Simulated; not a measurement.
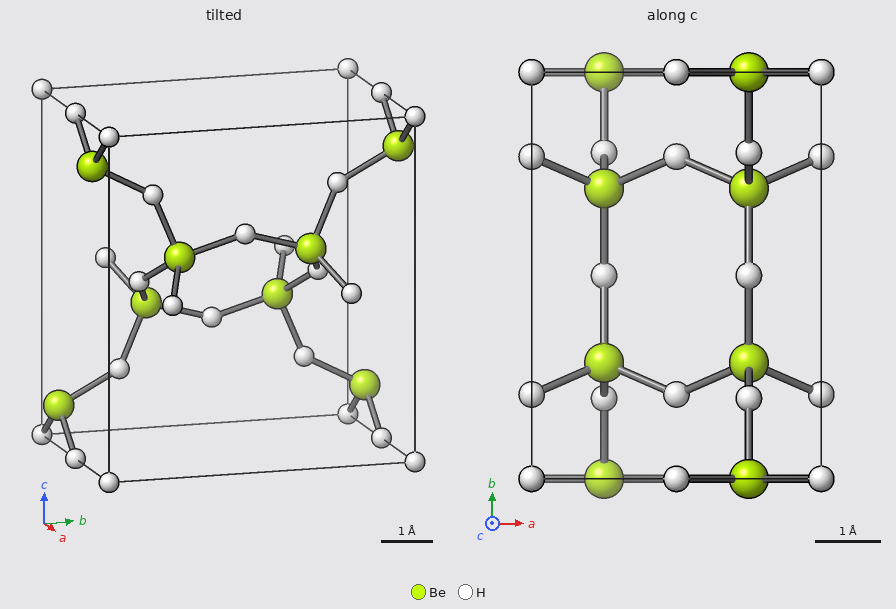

We look at a ball-and-stick model of the crystal slightly off an axis and along the c axis. The conventional unit cell is drawn as a box.

BeH2, space group Pmma (No. 51), a = 4.514 Å, b = 6.338 Å, c = 7.010 Å, α = 90.00°, β = 90.00°, γ = 90.00°. Provenance: a structure type filled with these elements by a generator (whether the compound takes this form wasn't checked). Earlier steps of the study may have refined or changed the cell and positions. It was run through an electronic-structure code as a DFT input.

This one geometry was computed with an electronic-structure code (DFT, plane waves, PAW) at three levels of theory: LDA, PBE and r2SCAN.

Q: How does the band gap change with the level of theory?

A: LDA: a gap of 5.49 eV, indirect; PBE: a gap of 5.81 eV, indirect; r2SCAN: a gap of 6.28 eV, indirect.

Q: Collect the results in a table.

A:
| level | cutoff (eV) | k-mesh of the run's cell | gap (eV) | pressure (GPa) |
| --- | --- | --- | --- | --- |
| LDA | 420 | 6×4×4 | 5.49 | -1.4 |
| PBE | 420 | 6×4×4 | 5.81 | 0.0 |
| r2SCAN | 500 | 6×4×4 | 6.28 | -0.5 |

Gaps are taken on the k-mesh, the band path or extra points of each run.

Wall-clock times with 18 atoms in the input: PBE single point, 55 s; LDA single point, 61 s; r2SCAN single point, 2 min. They ran on one thread of Intel Xeon Platinum 8488C (Sapphire Rapids). Each time covers all that its run computed. The hosts were shared, and the program was a development build.
